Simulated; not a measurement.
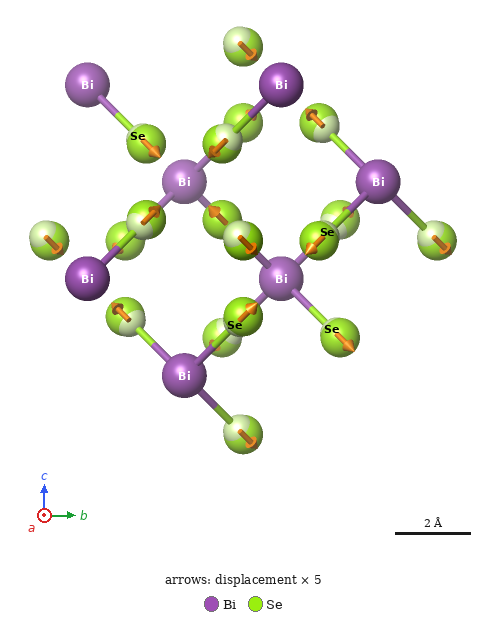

A relaxation of solid BiSe4 (a generated structure, set up in Fd-3m) (coarse preliminary run). The starting structure is drawn faded, the final one solid; orange arrows show the displacements, 5 times their true length.

Style: ball-and-stick. Shown: the atoms within 5.8 Å of the atom that moves most (axes of the conventional cell (4 times the calculation's cell)), along the a axis. Lengths and directions refer to the drawn axes.

These are results of an electronic-structure code, DFT PBE, scalar-relativistic, plane waves, PAW, not measurements. Settings: plane-wave cutoff 420 eV; k-point mesh 4 × 4 × 4; occupations gaussian; smearing width 0.1 eV; no spin polarisation; cell and atoms relaxed; force threshold 0.04 eV/Å; at most 70 steps.

Atoms of which element are displaced furthest, and by how much?

Selenium: up to 0.17 Å, against 0.00 Å for bismuth.

What did the optimiser do to the structure, and how much energy did it gain?

Over 2 accepted moves (4 points after the start) the energy falls by 73.7 meV per atom. The largest force component goes from 0.57 to 0.034 eV/Å. Pressure: 1.72 GPa at the start and 0.05 GPa at the end. The line search rejected the trial step at point 2 of the run, counted from 0. At 1 point the geometry stayed and the basis and grid were re-selected for the new cell (energy shift of less than 0.05 meV per atom at most each time). The largest moves relative to the cell, 0.17 Å, are those of Se atoms. Bi stays in place. The volume changes by −0.3 %, with a = b = c 10.461 → 10.450 Å (−0.1 %). Some distances before and after: Bi–Se 2.590 → 2.755 Å. The space group stays Fd-3m (No. 227).

Limits of the set-up: without a dispersion correction the spacing of layers or molecules that only dispersion holds together is unreliable.

Timing: the PBE cell relaxation behind this (10 atoms in its input) needed 2.2 min of wall time on one thread of Intel Xeon at 2.5 GHz (Skylake/Cascade Lake), with a peak memory of 0.65 GiB. Command: `dft run input.yaml --threads 1 --pin off --max-ram 2560MiB --backend cpu --events-out ev --progress --plain --runs-dir out`. The host was shared, and the program was a development build.
